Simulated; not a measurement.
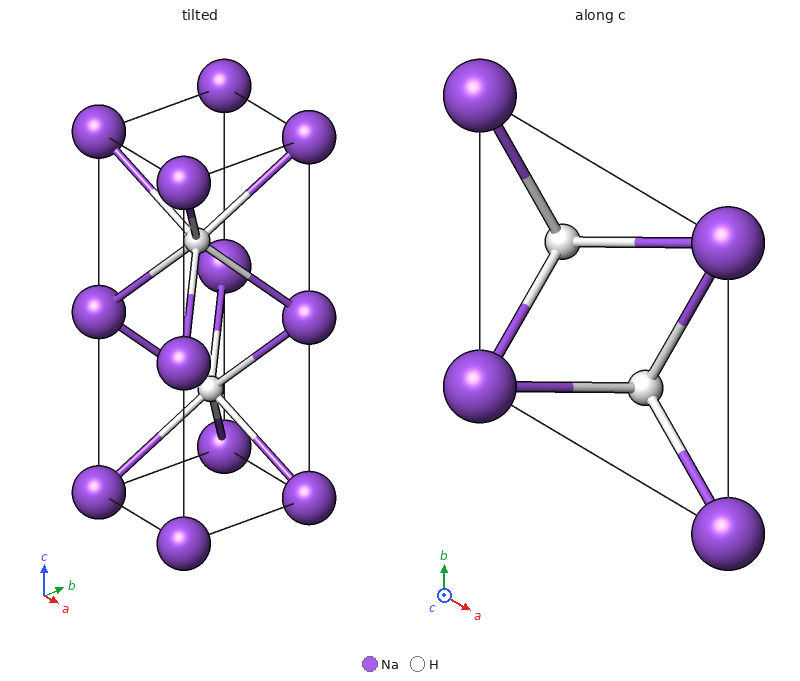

The image is a ball-and-stick drawing of a crystal, viewed slightly off an axis and along the c axis. The unit cell is outlined; an atom on or near a face, edge or corner is repeated at each equivalent position.

NaH, a = 3.319 Å, b = 3.343 Å, c = 5.831 Å, α = 90.00°, β = 90.00°, γ = 120.72°. Strictly the space group is P2_1/m (No. 11, within 0.01 Å). It is a distorted form of a primitive hexagonal structure, space group P6_3/mmc (No. 194) within 0.25 Å: nickel arsenide (NiAs) type. The initial geometry was a structure type filled with these elements by a generator (whether the compound takes this form wasn't checked). The cell was then strained or its atoms displaced on purpose. The program was used for an electronic-structure calculation on it.

This one geometry was computed with an electronic-structure code (DFT, plane waves, PAW) at three levels of theory: PBE, r2SCAN and HSE06. It was relaxed with r2SCAN and then strained.

Question: How does the band gap change with the level of theory?

Answer: PBE: a gap of 3.38 eV, indirect; r2SCAN: a gap of 3.98 eV, indirect; HSE06: a gap of 4.42 eV, indirect.

Question: Collect the results in a table.

Answer:
| level | cutoff (eV) | k-mesh of the run's cell | gap (eV) | pressure (GPa) |
| --- | --- | --- | --- | --- |
| PBE | 420 | 12×12×4 | 3.38 | 0.6 |
| r2SCAN | 500 | 12×12×4 | 3.98 | 0.0 |
| HSE06 | 420 | 6×6×4 | 4.42 | 0.2 |

Gaps are taken on the k-mesh, the band path or extra points of each run.

Wall-clock times with 4 atoms in the input: PBE single point, 4.8 s; r2SCAN single point, 13 s; HSE06 single point, 64 s. They ran on 4 threads of Arm Neoverse N1. Launch command: `dft run input.yaml --threads 4 --pin off --max-ram 3686MiB --backend cpu --events-out ev --progress --plain --runs-dir out`. This isn't a like-for-like benchmark. The hosts were shared with other jobs. The program was a development build.
